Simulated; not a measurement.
System: zincblende GaAs, space group F-43m (No. 216), 2 atoms in the primitive cell, relaxed with r2SCAN; cubic a = 5.666 Å. Run without spin-orbit coupling: r2SCAN, built-in PAW set, 8×8×8 k mesh, 500 eV cutoff, fixed occupations. Run with it: r2SCAN, built-in PAW set, 8×8×8 k mesh, 500 eV cutoff, Fermi-Dirac smearing of 0.02 eV. Neither carries moments.

Without spin-orbit coupling the direct gap is 0.96 eV at Γ.

Q: What does spin-orbit coupling change near the gap?

A: The threefold valence top at Γ (six states with spin) splits into a fourfold level on top and a twofold one 0.33 eV below it, the split-off level. The vertical gap goes from 0.96 to 0.86 eV at Γ. A third of the splitting is 0.11 eV, which accounts for the change at Γ: the fourfold level rises by about that much. The smallest gap over all k points computed narrows from 0.96 eV (valence top at Γ, conduction bottom at Γ) to 0.86 eV.

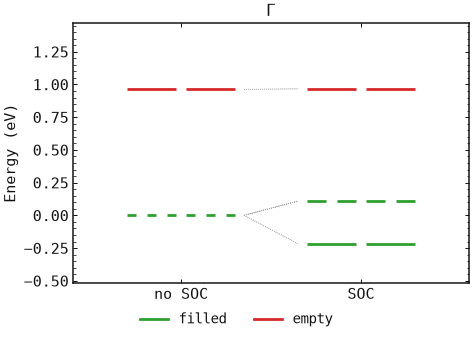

Levels at Γ, each bar one state with spin counted. Zero is the valence top without spin-orbit coupling, and the two sets are aligned on the mean of the six top valence states at Γ.

The PAW data sets were made with another functional. LDA, GGA and most meta-GGA functionals understate gaps.

Of two timed runs behind this (inputs of 2 atoms), the shorter took 2.1 s of wall time and the longer 5.6 s, on 2 to 4 threads of AMD EPYC 7R13 (Zen 3) or Arm Neoverse V1, plus one NVIDIA H100 GPU for one of the runs. For example: r2SCAN single point, 2.1 s on 4 threads. The hosts were shared, so the times are rough. The program was a development build.
